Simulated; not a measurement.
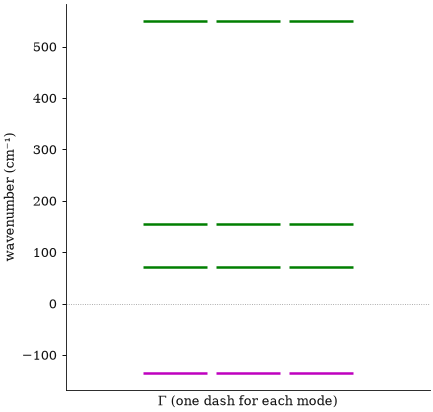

How it was computed, with an electronic-structure code: harmonic phonon frequencies at the zone centre with atoms at rest in the given cell, without the long-range term of polar modes, the three translations left out, imaginary frequencies are negative; plane waves with PAW datasets, Γ-centred k mesh. Level: PBEsol, no spin polarisation.

| setting | value |
| --- | --- |
| wave cutoff | 420 eV |
| k mesh | 8×8×8 |
| occupations | fixed |
| pressure | −0.1 GPa |
| phonon method | linear response |

Starting cell:
```
CELL_PARAMETERS angstrom
4.14170 0.00000 0.00000
0.00000 4.14170 0.00000
0.00000 0.00000 4.14170
ATOMIC_POSITIONS crystal
Pb 0.00000 0.00000 0.00000
Zr 0.50000 0.50000 0.50000
O 0.50000 0.50000 0.00000
O 0.50000 0.00000 0.50000
O 0.00000 0.50000 0.50000
```

**Figure.** Zone-centre optical phonon frequencies (the three acoustic modes are left out) for ZrPbO₃, space group Pm-3m (No. 221) (cell built by us, not taken from a database). Imaginary frequencies are drawn as negative.

Three modes are imaginary, the softest at 134.4i cm⁻¹, so the structure is dynamically unstable. The highest mode lies at 549.6 cm⁻¹ (without the field of polar modes). The optical modes lie at 134.4i (×3), 70.6 (×3), 154.3 (×3), 549.6 (×3) cm⁻¹.

Caveats: response not fully shown to be converged on the k mesh.

Cost: the PBEsol phonon run behind this needed 2.3 min of wall time on 2 threads of Arm Neoverse V2, with a peak memory of 1.6 GiB. Command: `dft run input.yaml --threads 2 --pin off --max-ram 6144MiB --backend cpu --events-out ev --progress --plain --runs-dir out`. The host was shared with other jobs. The program was a development build.
